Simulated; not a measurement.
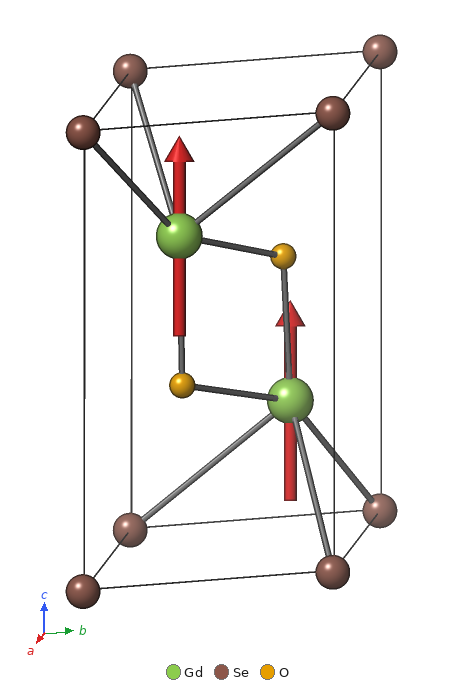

Crystal structure, ball-and-stick style, seen slightly off an axis. One simulation cell is framed, with atoms on its boundary repeated. Arrows are the site magnetic moments above 0.25 μB (those induced on non-metal atoms are left out); longer means larger, and red and blue are up and down (without spin-orbit coupling the axis itself is arbitrary).

This is the lowest state found for Gd₂SeO₂. Computational set-up: DFT, PAW plane waves, PBE0, wavefunction cutoff 420 eV, 2×2×1 k-mesh, Fermi-Dirac smearing of 0.1 eV, collinear spins.

> Classify the order and state the moments.

Ferromagnetic (within this cell). Site moments: 2 Gd +6.8 to +6.9 μB. The net spin moment of the whole cell is 14.0 μB, including what lies between the atoms and on sites without an arrow.

Shown is a known structure type with the cell strained and the atoms shaken on purpose, as it stood before any relaxation. The program was used for an electronic-structure calculation on it.

At this level of theory the cell isn't at rest (compressed, at 5 GPa and force components up to 1.5 eV/Å), so its distances can differ from those at equilibrium, the more so the softer the solid, and its magnetic state may change on relaxation.

Time and hardware: the run behind this (5 atoms in its input) took 41 s (wall time) on 2 threads of Arm Neoverse V2, with a peak memory of 0.59 GiB. The command was `dft run input.yaml --threads 2 --pin off --max-ram 5120MiB --backend cpu --events-out ev --progress --plain --runs-dir out`. The host was shared with other jobs. The program was a development build.
